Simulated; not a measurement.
**Two runs on C**

System: C (Imma, 2 atoms in the cell).
Method of run 1: DFT, PBE, plane waves, PAW, no spin polarisation.

The structure was built on a prototype by a generator. The geometry comes from this level: r2SCAN (a point of a series of strains). Text and figures count atoms from 1; the logs count them from 0 in places.

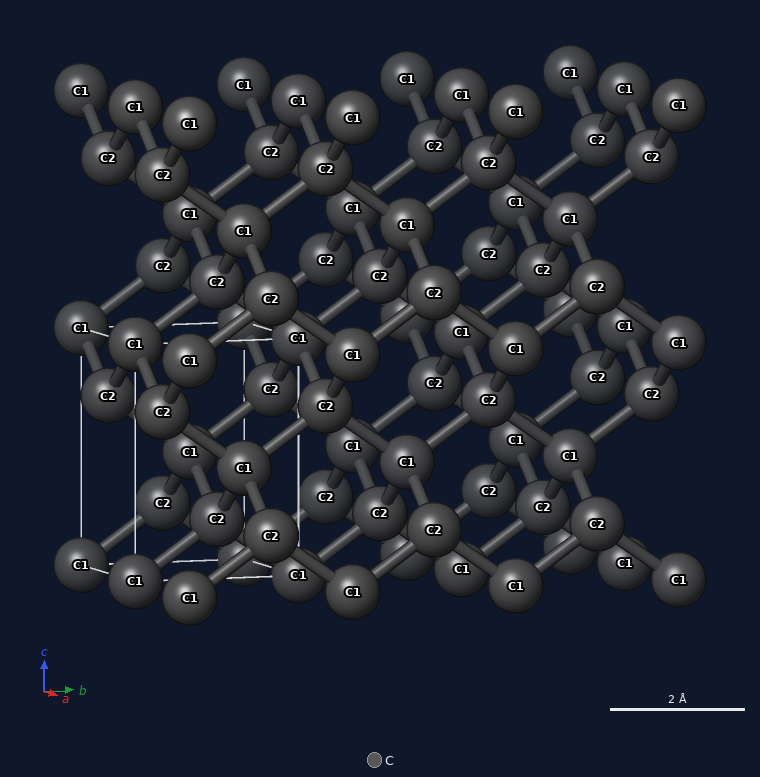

Fig. 1: The input geometry (ball-and-stick view of the cell 2 times as large as that of the calculation, set on its symmetry axes, repeated 2 × 3 × 2, seen slightly off an axis; atoms are numbered from 1 in the order of the input).

**Input, run 1**
```yaml
crystal:
  lattice:
    - [0.0429009918, 1.7801241411, 1.7801241411]
    - [1.7801241411, 0.0429009918, 1.7801241411]
    - [1.8230251329, 1.8230251329, 0.0]
  atoms:
    - { symbol: C, position: [0.0003893714, 0.0003893714, -0.0003893714] }
    - { symbol: C, position: [0.2496106286, 0.2496106286, 0.2503893714] }
kpoints:
  mp_grid: { grid: [12, 12, 12] }
  band_path:
    path:
      - [0.0, 0.0, 0.0]
      - [0.5, 0.0, 0.5]
      - [0.625, 0.25, 0.625]
      - [0.375, 0.375, 0.75]
      - [0.5, 0.5, 0.5]
      - [0.5, 0.25, 0.75]
      - [0.35, 0.0, 0.35]
    npoints: 1
hamiltonian:
  xc: pbe
scf:
  occupations: { method: fermi_dirac, width: 0.02 }
  n_extra_bands: 4
output:
  forces: true
  stress: true
  eigenvalues: true
```

Hardware: 4 threads of an Arm (aarch64) CPU, shared host.

**Output, shortened to warnings, some set-up lines, iterations and results (run 1)**
```
Basis set: ecut = 420 eV, 225 PW (Γ), exchange–correlation on 36×36×36 points (8 copies of the dense FFT grid, shifted against one another)
Symmetry: 8 space group operations
k-points: 280 of 1728
Initial density: superposition of atomic densities (neutral atoms: chi_scale 0, normalization atom), corrected by the library's trained network
[...]
SCF iter   1: F=—  HF=-501.567261 eV  |F-HF|=—  |Δ(HF+E_count)|=         —  Δρ=1.94e-3  dr2=9.30e-5  ethr=1.77e-3  ⟨swp⟩=5.4  Hψ=14914  notcnv=0
SCF iter   2: F=—  HF=-501.567394 eV  |F-HF|=—  |Δ(HF+E_count)|=   1.32e-4  Δρ=9.95e-4  dr2=2.41e-5  ethr=1.16e-6  ⟨swp⟩=2.0  Hψ=5565  notcnv=0
SCF iter   3: F=—  HF=-501.567465 eV  |F-HF|=—  |Δ(HF+E_count)|=   7.15e-5  Δρ=1.20e-4  dr2=1.03e-6  ethr=3.02e-7  ⟨swp⟩=2.2  Hψ=3254  notcnv=0
SCF iter   4: F=—  HF=-501.567465 eV  |F-HF|=—  |Δ(HF+E_count)|=   2.08e-7  Δρ=4.86e-5  dr2=1.61e-7  ethr=1.29e-8  ⟨swp⟩=2.0  Hψ=3010  notcnv=0
SCF iter   5: F=-501.567465 eV  HF=-501.567465 eV  |F-HF|=2.83e-9  |Δ(HF+E_count)|=   9.05e-9  Δρ=9.69e-6  dr2=5.99e-9  ethr=2.01e-9  ⟨swp⟩=2.0  Hψ=3335  notcnv=0
SCF iter   6: F=-501.567465 eV  HF=-501.567465 eV  |F-HF|=3.70e-11  |Δ(HF+E_count)|=   2.16e-9  Δρ=1.49e-6  dr2=1.19e-10  ethr=7.48e-11  ⟨swp⟩=1.1  Hψ=6795  notcnv=0
SCF 1 converged in 6 iterations: F = -501.567465 eV  dr2 = 1.19e-10
NSCF: frozen V_eff on 7 k-points
SCF converged after 6 iterations
Free energy (F): -501.567465 eV
Harris-Foulkes:  -501.567465 eV  (|F-HF|=3.70e-11)
Internal energy: -501.567465 eV  (E = F + TS)
E sigma→0 (E₀):  -501.567465 eV
Fermi energy:    15.372110 eV
--- Per-component energies (eV) ---
  E_band       = 35.291624
  E_kinetic    = 185.022254
  E_local      = -122.219125  (includes V_loc(G=0)·N_el)
  E_nonlocal   = 53.422333
  E_hartree    = 26.777017
  E_xc         = -97.547585
  E_vxc        = -121.109262  (∫ρ·V_xc dr)
  E_paw        = -198.486891  (= ΣΔE_a)
  E_vpaw       = -13.378541  (= ΣTr[D̂ρ^β])
  E_aug_tail   = 0.000017  (compensation charges beyond the density's cutoff)
  E_ewald      = -348.535485
  E_smearing   = -0.000000  (= −TS)
  E_closure    = 0.000000  (closes the sum)
  Σ components = -501.567465   (vs F -501.567465, Δ=0.00e0)
--- Forces (eV/Å), atoms counted from 1 ---
  atom   1  C     -0.00000000     0.00000000     0.05278155
  atom   2  C      0.00000000    -0.00000000    -0.05278155
  max |Σ_I F_I| component: 2.08e-17 eV/Å
--- Stress (GPa, compression-positive) ---
        5.822597     -27.589383      -0.000000
      -27.589383       5.822597      -0.000000
       -0.000000       0.000000       4.419512
  P = ⅓ Tr σ = 5.3549 GPa (53.549 kbar)
```

For run 2 the input was changed thus:
```diff
-  xc: pbe
+  xc: r2scan
-  occupations: { method: fermi_dirac, width: 0.02 }
+  occupations: { method: fixed }
```

What does this change do to the results?

The total energies belong to different methods, so their difference says nothing on which is more stable or more accurate. The gap on the mesh goes from 3.78 to 4.00 eV. The pressure goes from 5.35 to 1.19 GPa. The largest force goes from 0.053 to 0.000 eV/Å. The functional changes from PBE to r2SCAN. The number of SCF iterations is the same. The default cutoff goes from 420 to 500 eV with the change. The plane waves at Γ go from 225 to 291.

**Output, shortened to warnings, some set-up lines, iterations and results (run 2)**
```
Basis set: ecut = 500 eV, 291 PW (Γ), exchange–correlation on 80×80×80 points (64 copies of the dense FFT grid, shifted against one another)
Symmetry: 8 space group operations
k-points: 280 of 1728
Initial density: superposition of atomic densities (neutral atoms: chi_scale 0, normalization atom), corrected by the library's trained network
[...]
SCF iter   1: F=—  HF=-503.007199 eV  |F-HF|=—  |Δ(HF+E_count)|=         —  Δρ=8.97e-3  dr2=2.49e-3  dr2_τ=3.90e-1  ethr=1.77e-3  ⟨swp⟩=4.0  Hψ=13436  notcnv=0  defer=414
SCF iter   2: F=—  HF=-503.063384 eV  |F-HF|=—  |Δ(HF+E_count)|=   5.62e-2  Δρ=5.60e-3  dr2=9.79e-4  dr2_τ=5.93e-5  ethr=3.11e-5  ⟨swp⟩=2.6  Hψ=6365  notcnv=0  defer=555
SCF iter   3: F=—  HF=-503.063408 eV  |F-HF|=—  |Δ(HF+E_count)|=   2.45e-5  Δρ=1.70e-3  dr2=9.79e-5  dr2_τ=1.50e-5  ethr=1.22e-5  ⟨swp⟩=3.0  Hψ=3810  notcnv=0  defer=560
SCF iter   4: F=—  HF=-503.063437 eV  |F-HF|=—  |Δ(HF+E_count)|=   2.85e-5  Δρ=3.24e-4  dr2=3.53e-6  dr2_τ=2.51e-7  ethr=1.22e-6  ⟨swp⟩=1.9  Hψ=2992  notcnv=0  defer=28
SCF iter   5: F=—  HF=-503.063438 eV  |F-HF|=—  |Δ(HF+E_count)|=   1.67e-6  Δρ=7.65e-5  dr2=1.99e-7  dr2_τ=2.29e-8  ethr=4.42e-8  ⟨swp⟩=1.5  Hψ=2668  notcnv=0  defer=41
SCF iter   6: F=-503.063439 eV  HF=-503.063439 eV  |F-HF|=3.19e-10  |Δ(HF+E_count)|=   1.20e-7  Δρ=3.47e-6  dr2=3.93e-10  dr2_τ=5.77e-11  ethr=1.25e-9  ⟨swp⟩=6.1  Hψ=11945  …
SCF 1 converged in 6 iterations: F = -503.063439 eV  dr2 = 3.93e-10
NSCF: frozen V_eff on 7 k-points
SCF converged after 6 iterations
Free energy (F): -503.063439 eV
Harris-Foulkes:  -503.063439 eV  (|F-HF|=3.19e-10)
Internal energy: -503.063439 eV  (E = F + TS)
E sigma→0 (E₀):  -503.063439 eV
Fermi energy:    13.460962 eV
--- Per-component energies (eV) ---
  E_band       = 30.846473
  E_kinetic    = 184.633436
  E_local      = -120.971519  (includes V_loc(G=0)·N_el)
  E_nonlocal   = 52.626266
  E_hartree    = 26.691352
  E_xc         = -95.979165
  E_vxc        = -132.635460  (∫ρ·V_xc dr)
  E_paw        = -201.478785  (= ΣΔE_a)
  E_vpaw       = -13.188556  (= ΣTr[D̂ρ^β])
  E_aug_tail   = 0.000009  (compensation charges beyond the density's cutoff)
  E_vtau       = 6.999635  (kinetic-family band-sum trace: ∫τ·v_τ [+ j·A + Jᵃ·Aᵃ] dr)
  E_ewald      = -348.535485
  E_core_change = -0.049547  (= ΣΔE_core)
  E_smearing   = -0.000000  (= −TS)
  E_closure    = -0.000000  (closes the sum)
  Σ components = -503.063439   (vs F -503.063439, Δ=0.00e0)
--- Forces (eV/Å), atoms counted from 1 ---
  atom   1  C     -0.00000000     0.00000000     0.00000544
  atom   2  C      0.00000000    -0.00000000    -0.00000544
  max |Σ_I F_I| component: 5.55e-17 eV/Å
--- Stress (GPa, compression-positive) ---
        1.708513     -28.346516      -0.000000
      -28.346516       1.708513      -0.000000
       -0.000000       0.000000       0.164685
  P = ⅓ Tr σ = 1.1939 GPa (11.939 kbar)
```

**The two runs side by side**

| quantity | run 1 | run 2 |
| --- | --- | --- |
| outcome | converged | converged |
| free energy per atom (eV) | −250.7837 | −251.5317 |
| gap on the mesh (eV) | 3.78 | 4.00 |
| pressure (GPa) | 5.35 | 1.19 |
| largest force (eV/Å) | 0.053 | 0.000 |
| SCF iterations | 6 | 6 |
| irreducible k-points | 280 | 280 |
| plane waves at Γ | 225 | 291 |
| wall time (shared host) | 0.67 s | 1.2 s |

For run 1: The cell is under a pressure of 5.4 GPa at this level, so it is not at its volume of zero pressure.
